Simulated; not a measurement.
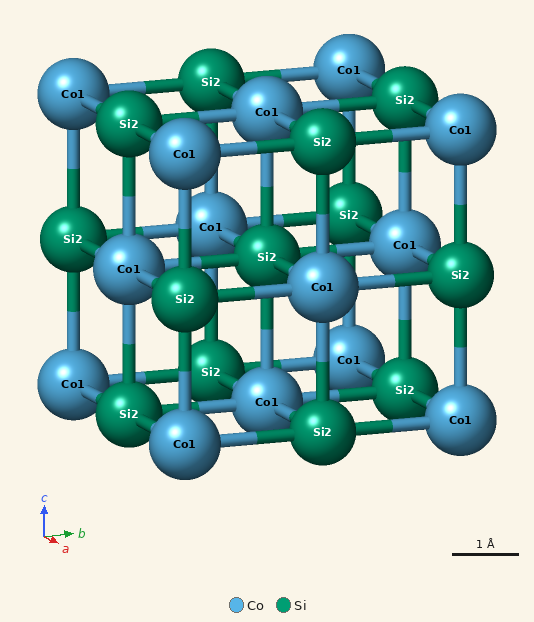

Fig. 1: The structure (ball-and-stick view of the cell 4 times as large as that of the calculation, set on its symmetry axes, seen slightly off an axis; atoms are numbered from 1 in the order of the input).

**CoSi: a failed or faulty run and its cure**

System: CoSi (2 atoms in the cell).
Method of run A: DFT, lda+u, plane waves, PAW.

Text and figures count atoms from 1; the logs count them from 0 in places.

**The input, run A**
```yaml
crystal:
  lattice:
    - [0.0, 2.2574752063, 2.2574752063]
    - [2.2574752063, 0.0, 2.2574752063]
    - [2.2574752063, 2.2574752063, 0.0]
  atoms:
    - { symbol: Co, position: [0.0, 0.0, 0.0] }
    - { symbol: Si, position: [0.5, 0.5, 0.5] }
kpoints:
  mp_grid: { grid: [14, 14, 14] }
scf:
  occupations: { method: fermi_dirac, width: 0.05 }
  max_iter: 100
hamiltonian:
  xc: lda+u
  pseudopotentials: { kind: paw }
output:
  forces: true
  stress: true
  eigenvalues: true
  populations: true
```

Launched with:
```bash
dft run input.yaml --threads 1 --pin off --max-ram 2048MiB --backend cpu --events-out ev --progress --plain --runs-dir out
```

Hardware: 1 thread of Intel Xeon (Sapphire Rapids), 64 GiB of memory available, shared host.

**Output (run A)**
```
Error: YAML parse error: error: line 15 column 7: hamiltonian.xc: unknown variant `lda+u`, expected one of `lda`, `lda-pw`, `pw92`, `pbe`, `pbesol`, `rpbe`, `revpbe`, `blyp`, `pbe0`, `revpbe0`, `b3lyp`, `b3lyp5`, `hse06`, `wpbeh`, `hiss`, `lc_wpbe`, `cam_b3lyp`, `hf`, `r2scan`, `r2scanh`, `r2scan0`, `r2scan50`
  --> <input>:15:7
   |
13 |   max_iter: 100
14 | hamiltonian:
15 |   xc: lda+u
   |       ^ hamiltonian.xc: unknown variant `lda+u`, expected one of `lda`, `lda-pw`, `pw92`, `pbe`, `pbesol`, `rpbe`, `revpbe`, `blyp`, `pbe0`, `revpbe0`, `b3lyp`, `b3lyp5`, `hse06`, `wpbeh`, `hiss`, `lc_wpbe`, `cam_b3lyp`, `hf`, `r2scan`, `r2scanh`, `r2scan0`, `r2scan50`
16 |   pseudopotentials: { kind: paw }
17 | output:
   |
```

Diagnose this run and give a change of the input that cures it.

The input was spoiled on purpose: an unknown functional (`hamiltonian.xc`). The program refused the input: “YAML parse error: error: line 15 column 7: hamiltonian.xc: unknown variant `lda+u`, expected one of `lda`, `lda-pw`, `pw92`, `pbe`, `pbesol`, `rpbe`, `revpbe`, `blyp`, `pbe0`, `revpbe0`, `b3lyp`, `b3lyp5`, `hse06`, `wpbeh`, `hiss`, `lc_wpbe`, `cam_b3lyp`, `hf`, `r2scan`, `r2scanh`, `r2scan0`, `r2scan50` --> …”

A run of the same system that converges differs from this input as follows (lines with − go, lines with + come):
```diff
-  max_iter: 100
-  xc: lda+u
+  xc: pbesol
```

**Output, shortened to warnings, some set-up lines, iterations and results (run B)**
```
Basis set: ecut = 420 eV, 459 PW (Γ), exchange–correlation on 48×48×48 points (8 copies of the dense FFT grid, shifted against one another)
Symmetry: 48 space group operations
k-points: 104 of 2744
Initial density: superposition of atomic densities (neutral atoms: chi_scale 0, normalization atom), corrected by the library's trained network
[...]
SCF iter   1: F=—  HF=-5714.380667 eV  |F-HF|=—  |Δ(HF+E_count)|=         —  Δρ=3.23e-2  dr2=1.44e-1  ethr=1.77e-3  ⟨swp⟩=5.0  Hψ=8064  notcnv=0
SCF iter   2: F=—  HF=-5714.366500 eV  |F-HF|=—  |Δ(HF+E_count)|=   1.42e-2  Δρ=1.53e-2  dr2=3.62e-2  ethr=6.86e-4  ⟨swp⟩=2.0  Hψ=2786  notcnv=0  defer=23
SCF iter   3: F=—  HF=-5714.362358 eV  |F-HF|=—  |Δ(HF+E_count)|=   4.14e-3  Δρ=1.41e-3  dr2=3.24e-4  ethr=1.72e-4  ⟨swp⟩=2.1  Hψ=1991  notcnv=0  defer=23
SCF iter   4: F=—  HF=-5714.362344 eV  |F-HF|=—  |Δ(HF+E_count)|=   1.40e-5  Δρ=2.42e-4  dr2=1.91e-6  ethr=1.54e-6  ⟨swp⟩=2.2  Hψ=2120  notcnv=0  defer=23
SCF iter   5: F=—  HF=-5714.362343 eV  |F-HF|=—  |Δ(HF+E_count)|=   1.53e-6  Δρ=4.05e-5  dr2=1.47e-7  ethr=9.08e-9  ⟨swp⟩=2.1  Hψ=2600  notcnv=0  defer=23
SCF iter   6: F=-5714.362343 eV  HF=-5714.362343 eV  |F-HF|=1.46e-9  |Δ(HF+E_count)|=   2.42e-8  Δρ=5.33e-6  dr2=2.13e-9  ethr=4.76e-10  ⟨swp⟩=5.1  Hψ=5468  notcnv=0
SCF 1 converged in 6 iterations: F = -5714.362343 eV  dr2 = 2.13e-9
SCF converged after 6 iterations
Free energy (F): -5714.362343 eV
Harris-Foulkes:  -5714.362343 eV  (|F-HF|=1.46e-9)
Internal energy: -5714.352327 eV  (E = F + TS)
E sigma→0 (E₀):  -5714.357335 eV
Entropy (-TS):   -0.010016 eV (-5.008 meV/atom)
Fermi energy:    15.399810 eV
--- Per-component energies (eV) ---
  E_band       = -259.765334
  E_kinetic    = 506.030482
  E_local      = -3580.721187  (includes V_loc(G=0)·N_el)
  E_nonlocal   = 487.556301
  E_hartree    = 1541.980807
  E_xc         = -215.626292
  E_vxc        = -255.539996  (∫ρ·V_xc dr)
  E_paw        = -1987.508525  (= ΣΔE_a)
  E_vpaw       = -501.054893  (= ΣTr[D̂ρ^β])
  E_aug_tail   = -0.000017  (compensation charges beyond the density's cutoff)
  E_ewald      = -2466.283877
  E_core_change = 0.219980  (= ΣΔE_core)
  E_smearing   = -0.010016  (= −TS)
  E_closure    = 0.000000  (closes the sum)
  Σ components = -5714.362343   (vs F -5714.362343, Δ=0.00e0)
--- Forces (eV/Å), atoms counted from 1 ---
  atom   1  Co    -0.00000000     0.00000000     0.00000000
  atom   2  Si     0.00000000    -0.00000000     0.00000000
  max |Σ_I F_I| component: 1.07e-30 eV/Å
--- Stress (GPa, compression-positive) ---
       12.605909      -0.000000       0.000000
       -0.000000      12.605909      -0.000000
        0.000000       0.000000      12.605909
  P = ⅓ Tr σ = 12.6059 GPa (126.059 kbar)
--- Löwdin populations: 2 sites ---
  site symbol       q [e]
     0     Co     16.7073
     1     Si      4.1007
  spilling = 0.009139 (of n_electrons = 21.000000)
```

**The two runs side by side**

| quantity | run A | run B |
| --- | --- | --- |
| outcome | refused | converged |
| free energy per atom (eV) | – | −2857.1812 |
| pressure (GPa) | – | 12.61 |
| volume per atom (Å³) | – | 11.50 |
| largest force (eV/Å) | – | 0.000 |
| SCF iterations | – | 6 |
| irreducible k-points | – | 104 |
| plane waves at Γ | – | 459 |

Notes on run B: The run has no spin polarisation, so a magnetic state may lie lower. The cell is under a pressure of 12.6 GPa at this level, so it is not at its equilibrium volume.
